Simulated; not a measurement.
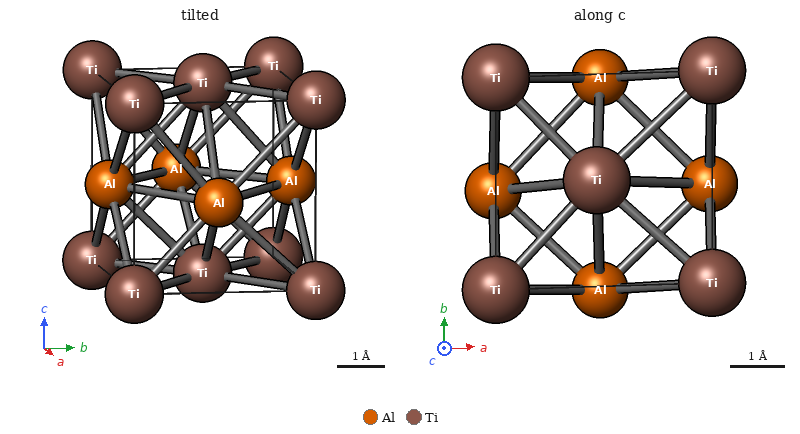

Crystal structure, ball-and-stick style, seen slightly off an axis and along the c axis. The wireframe shows the unit cell. Cell: a = 4.03 Å, b = 3.95 Å, c = 4.15 Å, α = 90.87°, β = 89.46°, γ = 88.15°.

Where the cell comes from: a known structure type with the cell strained and the atoms shaken on purpose. No relaxation was applied. The program was used for an electronic-structure calculation on it.

Question: What is this?

Answer: Its composition is TiAl. The structure is triclinic, space group P1. It is a distorted form of a primitive tetragonal structure, space group P4/mmm (No. 123) within 0.45 Å: CuAu (L1₀) type. One cell contains 2 Ti, 2 Al, 4 atoms in all.

Computational set-up: unnamed code, DFT, PAW plane waves, PBE+U, spin-orbit, a kinetic-energy cutoff of 420 eV, k-points on a 5×5×4 grid, Fermi-Dirac smearing of 0.1 eV, U_eff = 4.43 eV on Ti d, spinor wavefunctions.

Question: Which atoms carry magnetic moments in this run, and how do they order?

Answer: The state reached is ferromagnetic. Sizes: Ti 1.2 μB; net moment 3.1 μB in the run's cell of 4 atoms.

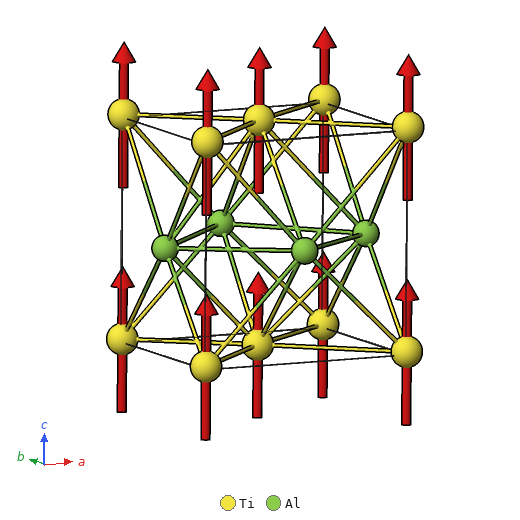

Site moments above 0.25 μB as arrows, small induced ones on non-metal atoms left out (red along the largest or up, blue against, purple across). The run's cell of 4 atoms is drawn, so axes and origin can differ from the first picture.

Question: Does it come out as a metal, or with a gap?

Answer: No gap: in this calculation bands cross the Fermi level.

Question: What are the atomic charges by Bader's partition?

Answer: Ti +0.81 e; Al -0.84 to -0.78 e.

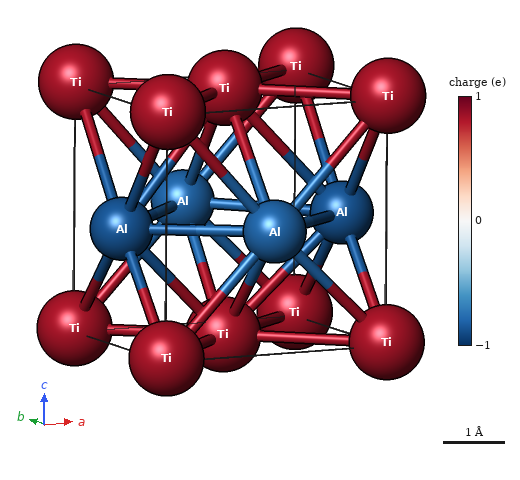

The atoms coloured by those charges. The run's cell of 4 atoms is drawn, so axes and origin can differ from the first picture.

Question: Are forces and stress small enough to call this relaxed?

Answer: No. The largest force is 1.71 eV/Å, on Ti. The pressure is 12.2 GPa, so the cell would expand.

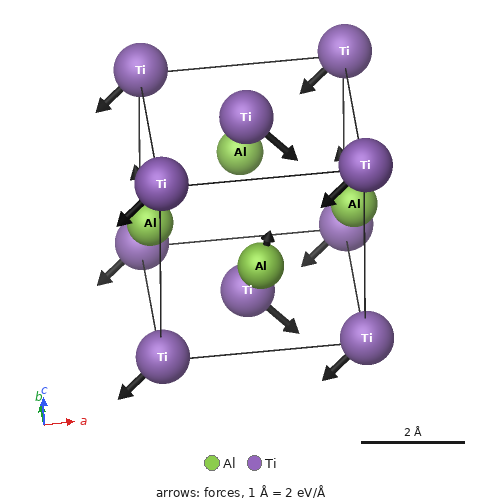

The forces as arrows. The run's cell of 4 atoms is drawn, so axes and origin can differ from the first picture.

Run time: the run behind this (4 atoms in its input) needed 2.2 min of wall time on 2 threads (processor not recorded). The program was a development build.
